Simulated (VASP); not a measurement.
SiO2 (3 atoms in the cell), run with VASP.

INCAR
```
ENCUT = 520.000000
SIGMA = 0.020000
EDIFF = 1.00e-07
GGA = PE
PREC = Accurate
IBRION = -1
ISIF = 2
ISMEAR = -1
NBANDS = 15
NSW = 0
LASPH = .TRUE.
LCHARG = .FALSE.
LWAVE = .FALSE.
LREAL = .FALSE.
NELM = 57
```

KPOINTS
```
KPOINTS created by Atomic Simulation Environment
0
Gamma
1 1 1
0 0 0
```

POSCAR
```
Si O
 1.0000000000000000
    -0.0180000000000000    2.2475999999999998    2.2343999999999999
     2.2707999999999999   -0.0466000000000000    2.2629999999999999
     2.2621000000000002    2.2675000000000001   -0.0379000000000000
 Si  O
   1   2
Cartesian
  2.2746135400000003  2.1591989200000001  4.3070690000000003
  1.1684266700000001  1.2246049100000000  0.7672544500000000
  3.3937801099999998  3.4758940500000000  3.1695813899999998
```

Q: How does the iteration go?

A: It converged, after 13 steps. The energy change falls unevenly and jumps up by a factor of two or more twice on the way down, most sharply at step 6 (by about 5 orders of magnitude). The jump at step 6 comes where the charge density, held fixed for the first 5 steps, starts to be updated. The input holds a fault (one k point for a small cell). The SCF closed all the same, which doesn't make the results meaningful for the real system.

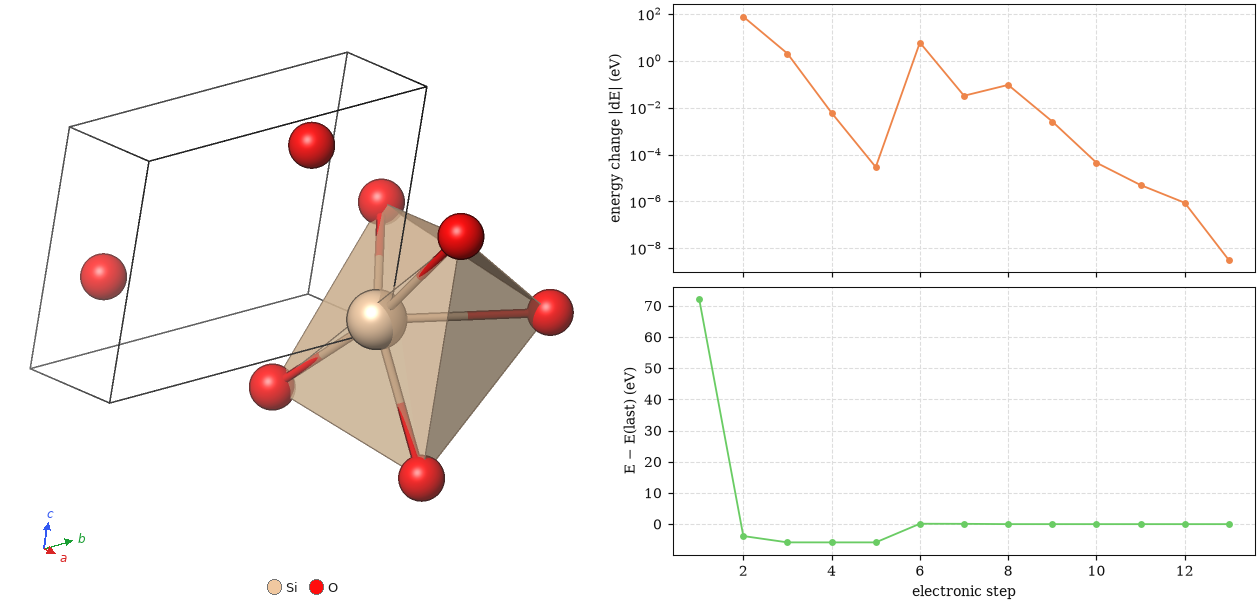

Beside the plot: the structure.

Electronic steps of a calculation: energy change |dE|, free energy less its last value.

Run time: the VASP run behind this (3 atoms in its input) took 1.3 s (wall time) on one MPI rank of Intel Xeon 6975P-C. Command: `mpirun -np 1 vasp_std`. The host was shared with other jobs.
